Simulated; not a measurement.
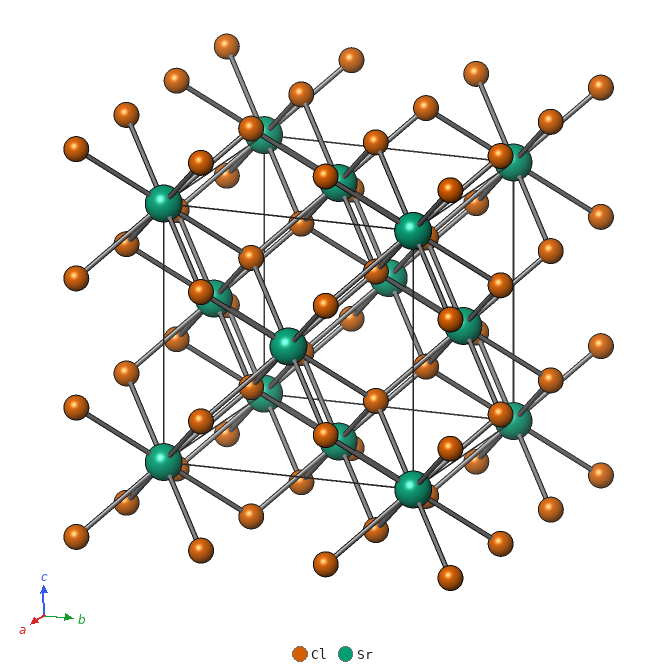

The figure gives a ball-and-stick picture of the atoms, viewed slightly off an axis. One drawn cell (a repeat of the simulation cell) is outlined, and atoms on its boundary appear in each equivalent place. Neighbours across the faces are drawn wherever a bond reaches them.

SrCl2, a = 6.705 Å, b = 6.705 Å, c = 6.705 Å, α = 89.97°, β = 89.97°, γ = 89.97°. Within 0.01 Å the space group is Fm-3m (No. 225), face-centred cubic: fluorite (CaF₂ type). Starting structure: a structure type filled with these elements by a generator (whether the compound takes this form wasn't checked). The cell was then strained or its atoms displaced on purpose. It went into a calculation with the program.

This one geometry was computed with an electronic-structure code (DFT, plane waves, PAW) at three levels of theory: HSE06, PBE and r2SCAN.

Question: How does the band gap change with the level of theory?

Answer: PBE: a gap of 5.42 eV, direct; r2SCAN: a gap of 5.89 eV, direct; HSE06: a gap of 6.74 eV, direct.

Question: Collect the results in a table.

Answer:
| level | cutoff (eV) | k-mesh of the run's cell | gap (eV) | pressure (GPa) |
| --- | --- | --- | --- | --- |
| HSE06 | 420 | 4×4×4 | 6.74 | 6.3 |
| PBE | 420 | 6×6×6 | 5.42 | 6.9 |
| r2SCAN | 500 | 6×6×6 | 5.89 | 6.3 |

Gaps are taken on the k-mesh, the band path or extra points of each run.

Wall times with 3 atoms in the input: PBE single point, 1.1 s; r2SCAN single point, 2.5 s; HSE06 single point, 21 s. They ran on 4 threads (processor not recorded). This isn't a like-for-like benchmark. The program was a development build.
